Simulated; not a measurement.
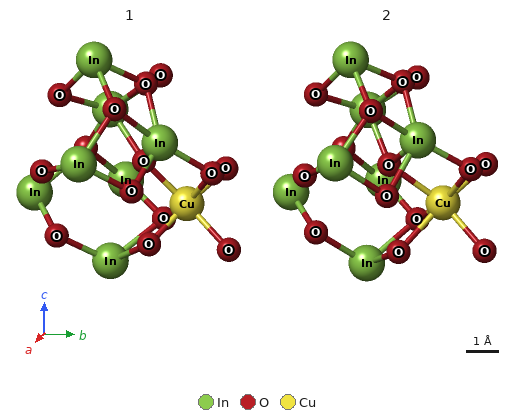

Two geometries of a defect cell of composition In30O48Cu (cell charge −1), drawn at one scale. One is the start of a relaxation, the other its converged end. Style: ball-and-stick. Shown: the atoms within 4.2 Å of the atom that moves most (axes of the cell of the calculation (origin shifted)), slightly off an axis.

Computed with DFT, PBEsol, PAW, plane waves. Set-up: plane-wave cutoff 420 eV; k-point mesh 1 × 1 × 1; mesh shifted by (0.25, 0.25, 0.25); collinear spin; atoms relaxed in a fixed cell; force threshold 0.03 eV/Å; at most 80 steps.

Which geometry has the lower energy?

Answer. Structure 1 is the relaxed one. After 7 geometry steps the energy has fallen by 2.181 eV per cell of the calculation. The largest force component goes from 1.5 to 0.015 eV/Å. The largest move is that of an O atom, 0.47 Å roughly along [−1 1 0]. By element the largest moves are O 0.47 Å, In 0.13 Å, Cu 0.09 Å. The cell stays as it was. Among the contacts that change: Cu–O 2.218 → 1.891 Å, Cu–O 2.241 → 2.019 Å, Cu–O 2.126 → 1.917 Å, Cu–O 2.139 → 1.937 Å. Bond angles that change, for instance: In–O–Cu 124.7° → 142.8°, O–Cu–O 109.7° → 100.2°, In–O–Cu 98.3° → 106.2°.

Limits of the set-up: the cell is charged, on a uniform background, and energies carry no finite-size correction.

Time and hardware: the PBEsol relaxation behind this (79 atoms in its input) took 24 s of wall time on one NVIDIA GB300 GPU, with 8 threads of Arm Neoverse V2. Command: `dft run in.yaml --threads 8 --pin off --max-ram 118750MiB --runs-dir r --events-out ev --progress --plain --backend cuda --devices 0,`. The host was shared, so the time is rough. The program was a development build.
